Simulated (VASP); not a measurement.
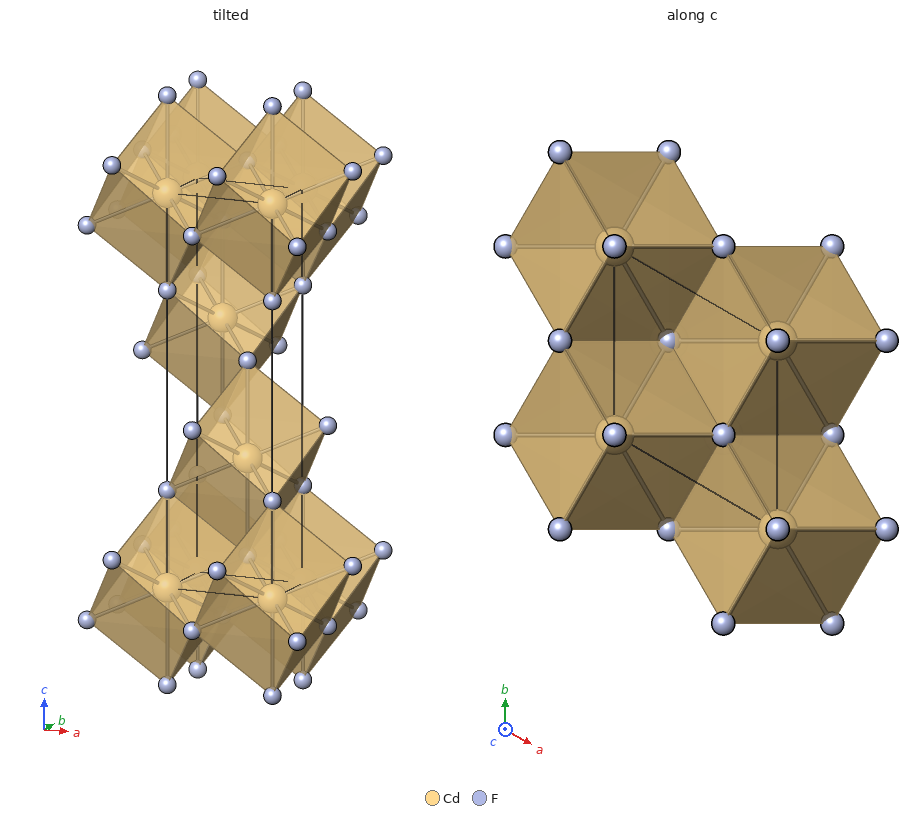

The crystal in a polyhedral representation, seen slightly off an axis and along the c axis. Atoms at the boundary of the conventional unit cell (the box) are drawn once for each face, edge or corner they touch. Some neighbours outside the box are added.

CdF2, space group R-3m (No. 166), a = 3.62 Å, b = 3.62 Å, c = 10.10 Å, α = 90.00°, β = 90.00°, γ = 120.00°.

Electronic-structure method: DFT, PBE, plane waves, PAW (VASP 6.6.1). Parameters: 520 eV cutoff, k-points about 0.26 Å⁻¹ apart, Fermi-Dirac smearing of 0.02 eV.

Does it come out as a metal, or with a gap?

Answer. An insulator at this level, with a gap of 3.16 eV, indirect; the smallest direct gap is 3.50 eV.

What is the pressure at this volume?

Answer. The computed pressure is 10.4 GPa (compressed: it would expand).

It goes back to a structure type filled with these elements by a generator (whether the compound takes this form wasn't checked). The cell was then strained or its atoms displaced on purpose. VASP was used for an electronic-structure calculation on it.

At this level of theory the run's own cell isn't at rest (compressed, at 10 GPa), so its distances can differ from those at equilibrium, the more so the softer the solid.

The PBE single point behind this (3 atoms in its input) took 54 s (wall time) on one MPI rank of Intel Xeon Platinum 8488C. Launch command: `mpirun -np 1 vasp_std`. The host was shared, so the time is rough.
